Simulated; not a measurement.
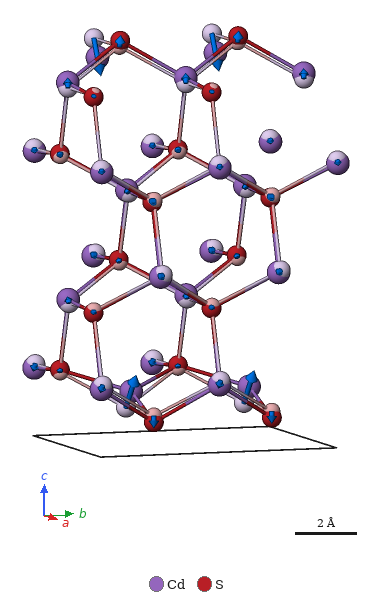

This is a relaxation of a slab of composition Cd₈S₈. The starting structure is drawn faded, the final one solid; blue arrows show the displacements, 2 times their true length.

A ball-and-stick model of the 1 × 2 repeat of the cell, outlined in the plane, without the vacuum (origin shifted), seen slightly off an axis.

Computed with DFT, PBEsol, PAW, plane waves. Set-up: plane-wave cutoff 420 eV; k-point mesh 4 × 6 × 1; no spin polarisation; atoms relaxed in a fixed cell; force threshold 0.03 eV/Å; at most 80 steps.

Question: Which element moves most?

Answer: Cadmium: up to 0.68 Å, against 0.21 Å for sulfur.

Question: What happened in the run?

Answer: The largest moves relative to the structure's centre, 0.68 Å, are those of Cd atoms. Largest moves by element: Cd 0.68 Å, S 0.21 Å. The cell doesn't change. Near-neighbour distances that change, for instance: Cd–S 2.578 → 2.400 Å, Cd–S 2.464 → 2.578 Å, Cd–S 2.496 → 2.400 Å, Cd–S 2.565 → 2.483 Å. Among the angles between lasting bonds that change: S–Cd–S 107.3° → 123.4°, Cd–S–Cd 110.3° → 95.2°, S–Cd–S 109.6° → 123.4°. The energy falls by 0.973 eV per cell of the calculation in 6 geometry steps. The largest force component goes from 1.1 to 0.0038 eV/Å. The run took 5.4 s on 1 × NVIDIA GB200 with 8 threads of Arm Neoverse-V2, peak memory 1.9 GiB.
